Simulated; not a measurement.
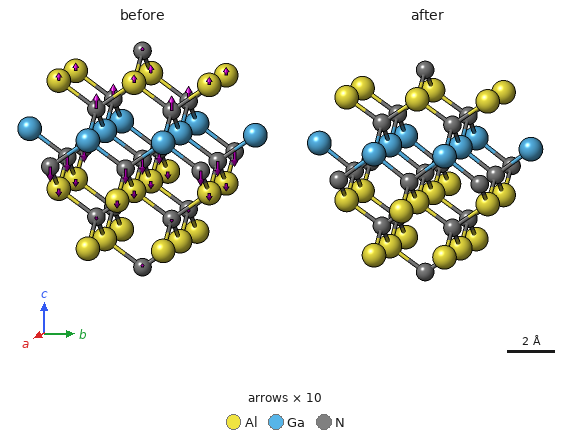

The structure of solid Al3GaN4 (a generated structure, set up in P-4m2) (coarse preliminary run) before (left) and after (right) a relaxation, at one scale. The purple arrows give the displacements (the part carried along by the change of the cell is left out), magnified 10 times.

The picture is a ball-and-stick view of the atoms within 5.8 Å of the atom that moves most (axes of the cell of the calculation), seen slightly off an axis.

These are results of an electronic-structure code, DFT PBE, scalar-relativistic, plane waves, PAW, not measurements.

Input
```yaml
crystal:
  lattice:
    - [3.35222663, 0.0, 0.0]
    - [0.0, 3.35222663, 0.0]
    - [0.0, 0.0, 9.48152873]
  atoms:
    - { symbol: Al, position: [0.5, 0.5, 0.25] }
    - { symbol: Al, position: [0.0, 0.0, 0.5] }
    - { symbol: Al, position: [0.5, 0.5, 0.75] }
    - { symbol: Ga, position: [0.0, 0.0, 0.0] }
    - { symbol: "N", position: [0.5, 0.0, 0.125] }
    - { symbol: "N", position: [0.0, 0.5, 0.375] }
    - { symbol: "N", position: [0.5, 0.0, 0.625] }
    - { symbol: "N", position: [0.0, 0.5, 0.875] }
basis:
  ecutwfc: 420
kpoints:
  mp_grid: { grid: [6, 6, 2] }
hamiltonian:
  xc: pbe
scf:
  occupations: { method: gaussian, width: 0.1 }
  lower_state_search: "off"
output:
  forces: true
  stress: true
  eigenvalues: true
relax:
  adjacent_minimum: "off"
  f_tol: 0.04
  max_steps: 70
  cell: { stress_tol: 0.4 }
```

Launched with:
```bash
dft run input.yaml --threads 1 --pin off --max-ram 2560MiB --backend cpu --events-out ev --progress --plain --runs-dir out
```

Describe what moved and what it gained.

Answer. Over 4 accepted moves (6 points after the start) the energy falls by 226 meV per atom. Largest force component: 0.88 eV/Å at the start, 0.0078 eV/Å at the end. Pressure: −24.64 GPa at the start and 0.00 GPa at the end. At 2 points the geometry stayed and the basis and grid were re-selected for the new cell (energy shift of 2.5 meV per atom at most each time). The largest moves relative to the cell, 0.069 Å, are those of N5 and N8. N8 goes along −c. Largest moves by element: N 0.069 Å, Al 0.037 Å. Ga stays in place. The volume changes by −17.9 %, with a = b 3.352 → 3.142 Å (−6.3 %), c 9.482 → 8.858 Å (−6.6 %). Among the contacts that change: Al1–N5 2.053 → 1.904 Å, Al1–N6 2.053 → 1.911 Å, Ga4–N5 2.053 → 1.963 Å. Among the angles between lasting bonds that change: Ga4–N5–Ga4 109.5° → 106.4°, N5–Ga4–N5 109.5° → 106.4°. The space group stays P-4m2 (No. 115).

Run time: the PBE cell relaxation behind this (8 atoms in its input) took 47 s of wall time on one thread of Intel Xeon at 2.7 GHz, with a peak memory of 0.39 GiB. The host was shared, so the time is rough. The program was a development build.
